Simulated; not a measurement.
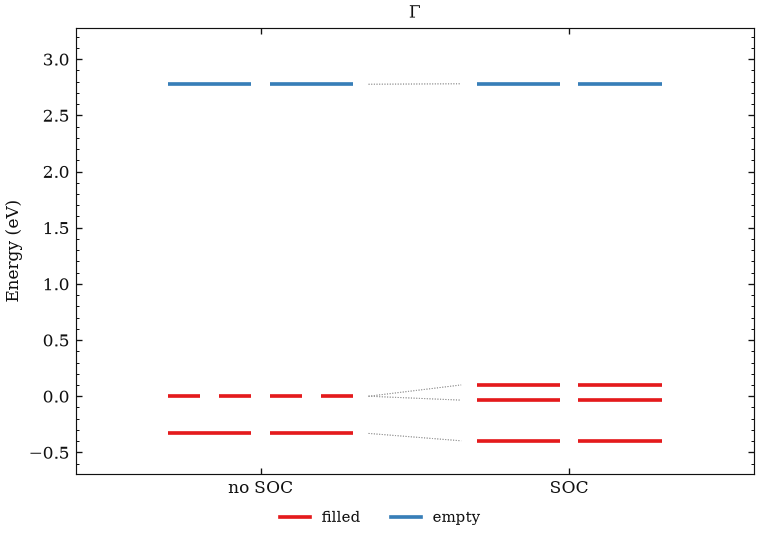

Levels at Γ, each bar one state with spin counted. Zero is the valence top without spin-orbit coupling, and the two sets are aligned on the mean of the six top valence states at Γ.

System: tetragonally strained zincblende AlAs, space group I-4m2, 2 atoms in the primitive cell, relaxed with r2SCAN, then under −3 % epitaxial xy strain; a = 3.894 Å, c = 5.835 Å (tetragonal axes). Run without spin-orbit coupling: r2SCAN, built-in PAW set, 8×8×8 k mesh, 500 eV cutoff, fixed occupations. Run with it: r2SCAN, built-in PAW set, 8×8×8 k mesh, 500 eV cutoff, Fermi-Dirac smearing of 0.02 eV. Neither carries moments.

How does spin-orbit coupling change the valence top at Γ?

Answer. Without it a twofold level lies 0.331 eV above a single one. The coupling mixes them into three pairs, the lower two 0.135 and 0.497 eV under the top one.

What happens to the direct gaps?

Answer. The vertical gap goes from 2.78 to 2.68 eV at Γ.

And the smallest gap over all k points computed?

Answer. It narrows from 1.55 eV (valence top at Γ, conduction bottom at (0, −0.5, −0.5) in reduced coordinates) to 1.46 eV.

The PAW data sets were made with another functional. LDA, GGA and most meta-GGA functionals understate gaps.

Run times: of two timed runs behind this (inputs of 2 atoms), the shorter took 3.5 s of wall time and the longer 8.8 s, on 2 threads of AMD EPYC 7R13 (Zen 3), plus one NVIDIA H100 GPU for one of the runs. For example: r2SCAN single point, 3.5 s on 2 threads. The hosts were shared with other jobs. The program was a development build.
